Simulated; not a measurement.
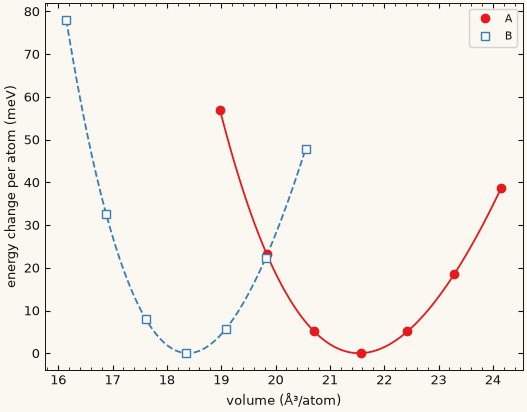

The figure compares two calculations of the energy against volume, each curve from its own zero. The first is for Ge, space group P6_3/mmc (No. 194).

The cell holds 2 atoms.

Calculation: plane-wave DFT, scalar-relativistic PAW made under PBE with cores redone for the functional, no dispersion; the given relaxed cell is scaled uniformly, energy at zero smearing counts from the unscaled cell, pressure at the given Fermi-Dirac smearing is positive in compression. Level: BLYP, no spin polarisation.

wave cutoff 420 eV; smearing width 0.1 eV; k mesh 13×13×7.

In the second, the level changes from BLYP to PBEsol, each curve being scaled from that level's own relaxed cell. The second calculation uses k mesh 14×14×8.

Question: Which of A and B is the second calculation, and what did the change do?

Answer: B. The equilibrium volume falls from 21.54 to 18.39 Å³/atom (−15 %) and the bulk modulus rises from 47.8 to 73.0 GPa (+53 %).

V0 and the bulk modulus come from third-order Birch–Murnaghan fits.

Wall times with 2 atoms in the input: PBEsol equation of state (7 runs), 1.4 to 1.6 s each; BLYP equation of state (7 runs), 1.3 to 2.3 s each. They ran on 2 threads of Arm Neoverse V2. The times give a sense of scale, and aren't a controlled comparison. The hosts were shared, and the program was a development build.
